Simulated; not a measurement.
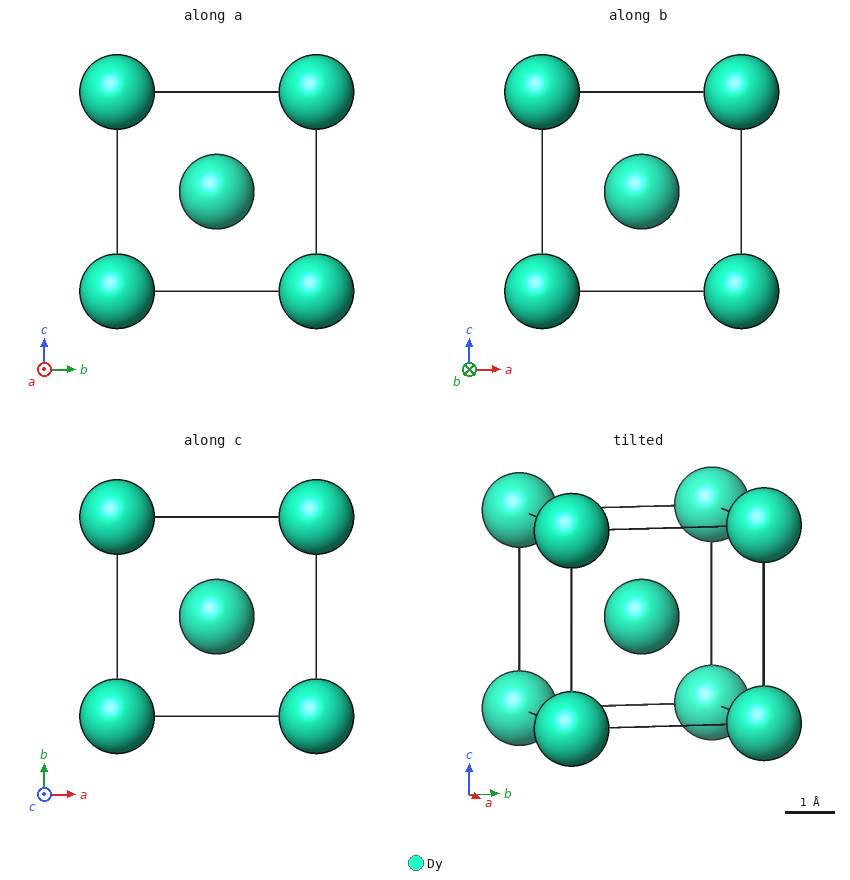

Spheres-only model, viewed along the a axis, along the b axis, along the c axis and slightly off an axis. The parallelepiped is the conventional unit cell.

Lattice parameters: a = 4.1306 Å, b = 4.1306 Å, c = 4.1306 Å, α = 90.000°, β = 90.000°, γ = 90.000°.

Give the structure in the form of a CIF in P1 with every atom of the cell.

```cif
data_structure
_symmetry_space_group_name_H-M 'P 1'
_symmetry_Int_Tables_number 1
_cell_length_a 4.1306
_cell_length_b 4.1306
_cell_length_c 4.1306
_cell_angle_alpha 90.000
_cell_angle_beta 90.000
_cell_angle_gamma 90.000
_cell_volume 70.48
loop_
_atom_site_label
_atom_site_type_symbol
_atom_site_fract_x
_atom_site_fract_y
_atom_site_fract_z
_atom_site_occupancy
Dy1 Dy 0.0000 0.0000 0.0000 1
Dy2 Dy 0.5000 0.5000 0.5000 1
```

The initial geometry was a structure type filled with this element by a generator (whether the element takes this form wasn't checked). The cell was then strained or its atoms displaced on purpose. It was the input of a calculation with the program.

Timing: the run behind this took 75 s of wall time on one thread (processor not recorded). Launch command: `dft run input.yaml --threads 1 --pin off --max-ram 3072MiB --backend cpu --events-out ev --progress --plain --runs-dir out`. The program was a development build.
